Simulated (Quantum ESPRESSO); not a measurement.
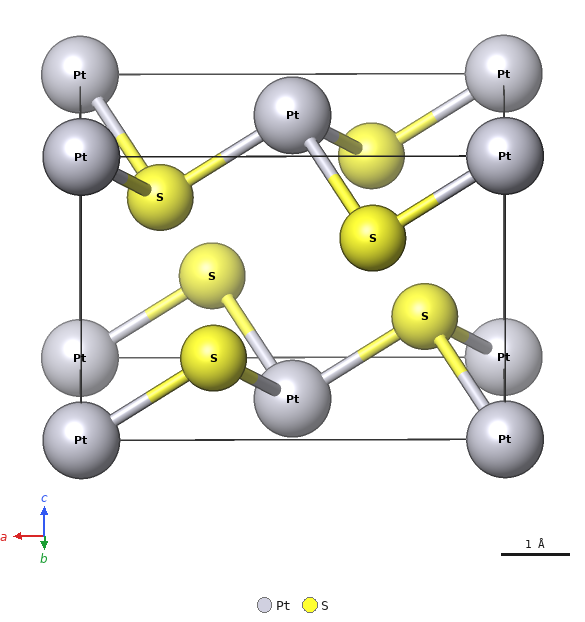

Figure 1. The structure as given in the input (ball-and-stick view of the cell 2 times as large as that of the calculation, set on its symmetry axes, seen at an oblique angle).

Single-point calculation, with input and output: PtS2 (part 1 of 3)

System: PtS2 (C2/m, 3 atoms in the cell).
Method: Kohn-Sham DFT of a periodic cell, PBEsol, DFT+U, PseudoDojo 0.4 SR PBEsol stringent, spin-polarised (Quantum ESPRESSO 7.5).

The structure was built on a prototype by a generator; it need not be a known phase.

### What the program printed
```
This program is part of the open-source Quantum ESPRESSO suite
     for quantum simulation of materials; please cite
         "P. Giannozzi et al., J. Phys.:Condens. Matter 21 395502 (2009);
         "P. Giannozzi et al., J. Phys.:Condens. Matter 29 465901 (2017);
         "P. Giannozzi et al., J. Chem. Phys. 152 154105 (2020);
          URL
     in publications or presentations arising from this work. More details at

     G-vector sticks info
     --------------------
     sticks:   dense  smooth     PW     G-vecs:    dense   smooth      PW
     Sum        1219    1219    345                40761    40761    6167

     Using Slab Decomposition

     bravais-lattice index     =            0
     lattice parameter (alat)  =       6.9079  a.u.
     unit-cell volume          =     353.1763 (a.u.)^3
     number of atoms/cell      =            3
     number of atomic types    =            2
     number of electrons       =        30.00 (up:  17.00, down:  13.00)
     number of Kohn-Sham states=           25
     kinetic-energy cutoff     =      90.0000  Ry
     charge density cutoff     =     360.0000  Ry
     scf convergence threshold =      7.5E-07
     mixing beta               =       0.3000
     number of iterations used =           12  plain     mixing
     Exchange-correlation= PBESOL
                           (   1   4  10   8   0   0   0)
     Hubbard projectors: atomic
     Hubbard parameters of DFT+U (Dudarev formulation) in eV:
     U(Pt-5d) =  4.0000

     Internal variables: lda_plus_u =T, lda_plus_u_kind = 0

     Internal variables: orbital_resolved =F, hub_pot_fix =F, apply_U = F

     celldm(1)=   6.907873  celldm(2)=   0.000000  celldm(3)=   0.000000
     celldm(4)=   0.000000  celldm(5)=   0.000000  celldm(6)=   0.000000

     crystal axes: (cart. coord. in units of alat)
               a(1) = (   0.852557  -0.522634   0.000000 )
               a(2) = (   0.852557   0.522634   0.000000 )
               a(3) = (  -0.000839   0.000000   1.202284 )

     reciprocal axes: (cart. coord. in units 2 pi/alat)
               b(1) = (  0.586471 -0.956692  0.000409 )
               b(2) = (  0.586471  0.956692  0.000409 )
               b(3) = ( -0.000000  0.000000  0.831750 )

     PseudoPot. # 1 for Pt read from file:
     Pt.upf
     Pseudo is Norm-conserving + core correction, Zval = 18.0
     Generated using ONCVPSP code by D. R. Hamann
     Using radial grid of 1358 points,  8 beta functions with:
                l(1) =   0
                l(2) =   0
                l(3) =   1
                l(4) =   1
                l(5) =   2
                l(6) =   2
                l(7) =   3
                l(8) =   3

     PseudoPot. # 2 for S  read from file:
     S.upf
     Pseudo is Norm-conserving + core correction, Zval =  6.0
     Generated using ONCVPSP code by D. R. Hamann
     Using radial grid of 1146 points,  6 beta functions with:
                l(1) =   0
                l(2) =   0
                l(3) =   1
                l(4) =   1
                l(5) =   2
                l(6) =   2

     atomic species   valence    mass     pseudopotential
     Pt               18.00   195.08400     Pt( 1.00)
     S                 6.00    32.06000     S ( 1.00)

     Starting magnetic structure
     atomic species   magnetization
     Pt              0.222
     S               0.000

     No symmetry found

   Cartesian axes

     site n.     atom                  positions (alat units)
         1        Pt     tau(   1) = (   0.0000000   0.0000000   0.0000000  )
         2        S      tau(   2) = (   1.1727053   0.0000000   0.3473399  )
         3        S      tau(   3) = (   0.5315692  -0.0000000   0.8549442  )

     number of k points=    14  Gaussian smearing, width (Ry)=  0.0037
                       cart. coord. in units 2pi/alat
        k(    1) = (   0.0000000   0.0000000   0.0000000), wk =   0.0370370
        k(    2) = (   0.0000000   0.0000000   0.2772501), wk =   0.0740741
        k(    3) = (   0.1954904   0.3188973   0.0001365), wk =   0.0740741
        k(    4) = (   0.1954904   0.3188973   0.2773865), wk =   0.0740741
        k(    5) = (   0.1954904   0.3188973  -0.2771136), wk =   0.0740741
        k(    6) = (   0.1954904  -0.3188973   0.0001365), wk =   0.0740741
        k(    7) = (   0.1954904  -0.3188973   0.2773865), wk =   0.0740741
        k(    8) = (   0.1954904  -0.3188973  -0.2771136), wk =   0.0740741
        k(    9) = (   0.3909807  -0.0000000   0.0002730), wk =   0.0740741
        k(   10) = (   0.3909807  -0.0000000   0.2775230), wk =   0.0740741
        k(   11) = (   0.3909807  -0.0000000  -0.2769771), wk =   0.0740741
        k(   12) = (  -0.0000000  -0.6377945  -0.0000000), wk =   0.0740741
        k(   13) = (  -0.0000000  -0.6377945   0.2772501), wk =   0.0740741
        k(   14) = (  -0.0000000  -0.6377945  -0.2772501), wk =   0.0740741

     Dense  grid:    40761 G-vectors     FFT dimensions: (  45,  45,  54)

     Generating pointlists ...
     new r_m :   0.2622 (alat units)  1.8114 (a.u.) for type    1
     new r_m :   0.2622 (alat units)  1.8114 (a.u.) for type    2

     The initial density is read from file :
     ./tmp/pwscf.save/charge-density

     Number of Hubbard iterations with fixed ns =  8

     STARTING HUBBARD OCCUPATIONS:

     =================== HUBBARD OCCUPATIONS ===================
     ------------------------ ATOM    1 ------------------------
     Tr[ns(  1)] (up, down, total) =   5.00000  1.00000  6.00000
     Atomic magnetic moment for atom   1 =   4.00000
     SPIN  1
     eigenvalues:
       1.000  1.000  1.000  1.000  1.000
     eigenvectors (columns):
       1.000  0.000  0.000  0.000  0.000
       0.000  1.000  0.000  0.000  0.000
       0.000  0.000  1.000  0.000  0.000
       0.000  0.000  0.000  1.000  0.000
       0.000  0.000  0.000  0.000  1.000
     occupation matrix ns (before diag.):
       1.000  0.000  0.000  0.000  0.000
       0.000  1.000  0.000  0.000  0.000
       0.000  0.000  1.000  0.000  0.000
       0.000  0.000  0.000  1.000  0.000
       0.000  0.000  0.000  0.000  1.000
     SPIN  2
     eigenvalues:
      -0.000 -0.000  0.000  0.000  1.000
     eigenvectors (columns):
       0.590  0.112  0.389 -0.669  0.201
       0.507 -0.510  0.398  0.558 -0.115
       0.173  0.833  0.232  0.460  0.108
       0.601  0.063 -0.793  0.068 -0.039
      -0.058 -0.175 -0.091  0.157  0.966
     occupation matrix ns (before diag.):
       0.040 -0.023  0.022 -0.008  0.194
      -0.023  0.013 -0.012  0.004 -0.111
       0.022 -0.012  0.012 -0.004  0.105
      -0.008  0.004 -0.004  0.002 -0.037
       0.194 -0.111  0.105 -0.037  0.933

     Number of occupied Hubbard levels =    6.0000

     Atomic wfc used for Hubbard projectors are NOT orthogonalized

     Starting wfcs are   18 randomized atomic wfcs +    7 random wfcs

     Self-consistent Calculation

     iteration #  1     ecut=    90.00 Ry     beta= 0.30
     Davidson diagonalization with overlap
     c_bands:  1 eigenvalues not converged
     c_bands:  1 eigenvalues not converged
     c_bands:  1 eigenvalues not converged
     c_bands:  1 eigenvalues not converged
     c_bands:  1 eigenvalues not converged
     c_bands:  1 eigenvalues not converged
     c_bands:  1 eigenvalues not converged
     c_bands:  1 eigenvalues not converged
     c_bands:  1 eigenvalues not converged
     c_bands:  1 eigenvalues not converged
     ethr =  1.00E-05,  avg # of iterations = 18.7

     =================== HUBBARD OCCUPATIONS ===================
     ------------------------ ATOM    1 ------------------------
     Tr[ns(  1)] (up, down, total) =   4.95215  4.92767  9.87982
     Atomic magnetic moment for atom   1 =   0.02448
     SPIN  1
     eigenvalues:
       0.988  0.989  0.989  0.993  0.993
     eigenvectors (columns):
       0.922  0.005  0.385  0.000  0.048
      -0.264  0.009  0.713 -0.002 -0.650
      -0.000 -0.893  0.011  0.450 -0.001
       0.285 -0.008 -0.586 -0.003 -0.758
      -0.000 -0.450  0.006 -0.893  0.003
     occupation matrix ns (before diag.):
       0.988  0.000  0.000 -0.000  0.000
       0.000  0.991  0.000  0.002 -0.000
       0.000  0.000  0.990 -0.000 -0.001
      -0.000  0.002 -0.000  0.991 -0.000
       0.000 -0.000 -0.001 -0.000  0.992
     SPIN  2
     eigenvalues:
       0.977  0.984  0.987  0.988  0.992
     eigenvectors (columns):
      -0.015 -0.084 -0.924 -0.348 -0.132
      -0.835 -0.009  0.199 -0.510  0.048
       0.013 -0.972  0.110  0.020 -0.204
      -0.547 -0.029 -0.288  0.785  0.025
      -0.056  0.215  0.105  0.038 -0.968
     occupation matrix ns (before diag.):
       0.987  0.000 -0.000 -0.001  0.001
       0.000  0.980  0.000 -0.005 -0.001
      -0.000  0.000  0.985  0.000  0.002
      -0.001 -0.005  0.000  0.985 -0.000
       0.001 -0.001  0.002 -0.000  0.991

     Number of occupied Hubbard levels =    9.8798

     RESET ns to initial values (iter <= mixing_fixed_ns)

     total energy              =    -303.27778924 Ry
     estimated scf accuracy    <       5.35294590 Ry

     total magnetization       =     4.00 Bohr mag/cell
     absolute magnetization    =     4.00 Bohr mag/cell

     iteration #  2     ecut=    90.00 Ry     beta= 0.30
     Davidson diagonalization with overlap
     ethr =  1.00E-02,  avg # of iterations =  1.9

     RESET ns to initial values (iter <= mixing_fixed_ns)

     total energy              =    -304.29549233 Ry
     estimated scf accuracy    <       0.79990452 Ry

     total magnetization       =     4.00 Bohr mag/cell
     absolute magnetization    =     4.00 Bohr mag/cell

     iteration #  3     ecut=    90.00 Ry     beta= 0.30
     Davidson diagonalization with overlap
     ethr =  2.67E-03,  avg # of iterations =  1.0

     RESET ns to initial values (iter <= mixing_fixed_ns)

     total energy              =    -304.42412387 Ry
     estimated scf accuracy    <       0.08875973 Ry

     total magnetization       =     4.00 Bohr mag/cell
     absolute magnetization    =     4.00 Bohr mag/cell

     iteration #  4     ecut=    90.00 Ry     beta= 0.30
     Davidson diagonalization with overlap
     ethr =  2.96E-04,  avg # of iterations =  1.3

     RESET ns to initial values (iter <= mixing_fixed_ns)

     total energy              =    -304.43676312 Ry
     estimated scf accuracy    <       0.00905961 Ry

     total magnetization       =     4.00 Bohr mag/cell
     absolute magnetization    =     4.00 Bohr mag/cell

     iteration #  5     ecut=    90.00 Ry     beta= 0.30
     Davidson diagonalization with overlap
     ethr =  3.02E-05,  avg # of iterations =  5.2

     RESET ns to initial values (iter <= mixing_fixed_ns)

     total energy              =    -304.43831548 Ry
     estimated scf accuracy    <       0.00127559 Ry

     total magnetization       =     4.00 Bohr mag/cell
     absolute magnetization    =     4.00 Bohr mag/cell

     iteration #  6     ecut=    90.00 Ry     beta= 0.30
     Davidson diagonalization with overlap
     ethr =  4.25E-06,  avg # of iterations =  4.7

     RESET ns to initial values (iter <= mixing_fixed_ns)

     total energy              =    -304.43858335 Ry
     estimated scf accuracy    <       0.00023752 Ry

     total magnetization       =     4.00 Bohr mag/cell
     absolute magnetization    =     4.00 Bohr mag/cell

     iteration #  7     ecut=    90.00 Ry     beta= 0.30
     Davidson diagonalization with overlap
     ethr =  7.92E-07,  avg # of iterations =  1.9

     RESET ns to initial values (iter <= mixing_fixed_ns)

     total energy              =    -304.43864019 Ry
     estimated scf accuracy    <       0.00003826 Ry

     total magnetization       =     4.00 Bohr mag/cell
     absolute magnetization    =     4.00 Bohr mag/cell

     iteration #  8     ecut=    90.00 Ry     beta= 0.30
     Davidson diagonalization with overlap
     ethr =  1.28E-07,  avg # of iterations =  1.6

     RESET ns to initial values (iter <= mixing_fixed_ns)

     total energy              =    -304.43864911 Ry
     estimated scf accuracy    <       0.00000282 Ry

     total magnetization       =     4.00 Bohr mag/cell
     absolute magnetization    =     4.00 Bohr mag/cell

     iteration #  9     ecut=    90.00 Ry     beta= 0.30
     Davidson diagonalization with overlap
     ethr =  9.40E-09,  avg # of iterations =  2.2

     total energy              =    -304.43865026 Ry
     estimated scf accuracy    <       0.27798446 Ry

     total magnetization       =     4.00 Bohr mag/cell
     absolute magnetization    =     4.00 Bohr mag/cell

     iteration # 10     ecut=    90.00 Ry     beta= 0.30
     Davidson diagonalization with overlap
     ethr =  9.40E-09,  avg # of iterations =  1.0

     total energy              =    -304.43864096 Ry
     estimated scf accuracy    <       0.27798415 Ry

     total magnetization       =     4.00 Bohr mag/cell
     absolute magnetization    =     4.00 Bohr mag/cell

     iteration # 11     ecut=    90.00 Ry     beta= 0.30
     Davidson diagonalization with overlap
     ethr =  9.40E-09,  avg # of iterations =  1.0

     total energy              =    -304.43861840 Ry
     estimated scf accuracy    <       0.27788776 Ry

     total magnetization       =     4.00 Bohr mag/cell
     absolute magnetization    =     4.00 Bohr mag/cell

     iteration # 12     ecut=    90.00 Ry     beta= 0.30
     Davidson diagonalization with overlap
     ethr =  9.40E-09,  avg # of iterations =  1.0

     total energy              =    -304.43859320 Ry
     estimated scf accuracy    <       0.27784621 Ry

     total magnetization       =     4.00 Bohr mag/cell
     absolute magnetization    =     4.00 Bohr mag/cell

     iteration # 13     ecut=    90.00 Ry     beta= 0.30
     Davidson diagonalization with overlap
     ethr =  9.40E-09,  avg # of iterations =  1.0

     total energy              =    -304.43856714 Ry
     estimated scf accuracy    <       0.27773348 Ry

     total magnetization       =     4.00 Bohr mag/cell
     absolute magnetization    =     4.00 Bohr mag/cell

     iteration # 14     ecut=    90.00 Ry     beta= 0.30
     Davidson diagonalization with overlap
     ethr =  9.40E-09,  avg # of iterations =  1.0

     total energy              =    -304.43860953 Ry
     estimated scf accuracy    <       0.27766478 Ry

     total magnetization       =     4.00 Bohr mag/cell
     absolute magnetization    =     4.00 Bohr mag/cell

     iteration # 15     ecut=    90.00 Ry     beta= 0.30
     Davidson diagonalization with overlap
     ethr =  9.40E-09,  avg # of iterations =  1.0

     total energy              =    -304.43860620 Ry
     estimated scf accuracy    <       0.27781530 Ry

     total magnetization       =     4.00 Bohr mag/cell
     absolute magnetization    =     4.00 Bohr mag/cell

     iteration # 16     ecut=    90.00 Ry     beta= 0.30
     Davidson diagonalization with overlap
     ethr =  9.40E-09,  avg # of iterations =  1.0

     total energy              =    -304.43868796 Ry
     estimated scf accuracy    <       0.27787740 Ry

     total magnetization       =     4.00 Bohr mag/cell
     absolute magnetization    =     4.00 Bohr mag/cell

     iteration # 17     ecut=    90.00 Ry     beta= 0.30
     Davidson diagonalization with overlap
     ethr =  9.40E-09,  avg # of iterations =  2.0

     total energy              =    -304.43857758 Ry
     estimated scf accuracy    <       0.27784429 Ry

     total magnetization       =     4.00 Bohr mag/cell
     absolute magnetization    =     4.00 Bohr mag/cell

     iteration # 18     ecut=    90.00 Ry     beta= 0.30
     Davidson diagonalization with overlap
     ethr =  9.40E-09,  avg # of iterations =  1.0

     total energy              =    -304.43859718 Ry
     estimated scf accuracy    <       0.27788818 Ry

     total magnetization       =     4.00 Bohr mag/cell
     absolute magnetization    =     4.00 Bohr mag/cell

     iteration # 19     ecut=    90.00 Ry     beta= 0.30
     Davidson diagonalization with overlap
     ethr =  9.40E-09,  avg # of iterations =  1.0

     total energy              =    -304.43863706 Ry
     estimated scf accuracy    <       0.27789120 Ry

     total magnetization       =     4.00 Bohr mag/cell
     absolute magnetization    =     4.00 Bohr mag/cell

     iteration # 20     ecut=    90.00 Ry     beta= 0.30
     Davidson diagonalization with overlap
     ethr =  9.40E-09,  avg # of iterations =  1.0

     total energy              =    -304.43871041 Ry
     estimated scf accuracy    <       0.27791665 Ry

     total magnetization       =     4.00 Bohr mag/cell
     absolute magnetization    =     4.00 Bohr mag/cell

     iteration # 21     ecut=    90.00 Ry     beta= 0.30
     Davidson diagonalization with overlap
     ethr =  9.40E-09,  avg # of iterations =  1.0
```

Time and hardware: the PBEsol+U single point behind this (3 atoms in its input) took 9 min (wall time) on one thread of Arm Neoverse V1. The host was shared, so the time is rough.
